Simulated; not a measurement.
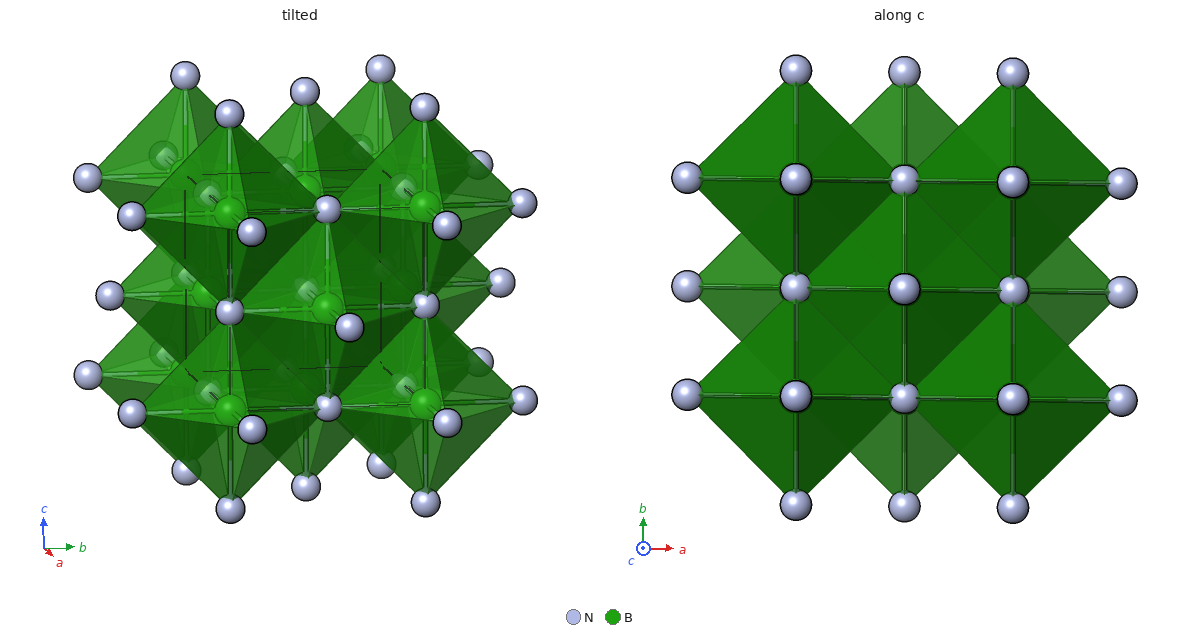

Shown here is a polyhedral view of the crystal, taken slightly off an axis and along the c axis. One drawn cell (a repeat of the simulation cell) is outlined, and atoms on its boundary appear in each equivalent place. Some neighbours outside the box are added.

BN, a = 3.47 Å, b = 3.47 Å, c = 3.47 Å, α = 90.77°, β = 90.77°, γ = 90.77°.

Method used: G0W0 on PBE, plane waves, PAW. It ran with a plane-wave cutoff of 420 eV, k-points about 0.39 Å⁻¹ apart, no spin polarisation.

Question: What does the calculation say: metal or gapped?

Answer: A semiconductor with a GW gap of 1.94 eV on the k-mesh; by the Kohn–Sham levels that the GW step starts from, with a gap of 1.38 eV, indirect; the smallest direct gap is 5.76 eV.

The initial geometry was a structure type filled with these elements by a generator (whether the compound takes this form wasn't checked). Earlier steps of the study may have refined or changed the cell and positions. A calculation with the program used it as input.

The run behind this (2 atoms in its input) took 3.6 min of wall time on 2 threads (processor not recorded). The command was `dft run input.yaml --threads 2 --pin off --max-ram 2211MiB --backend cpu --events-out ev --progress --plain --runs-dir out`. The program was a development build.
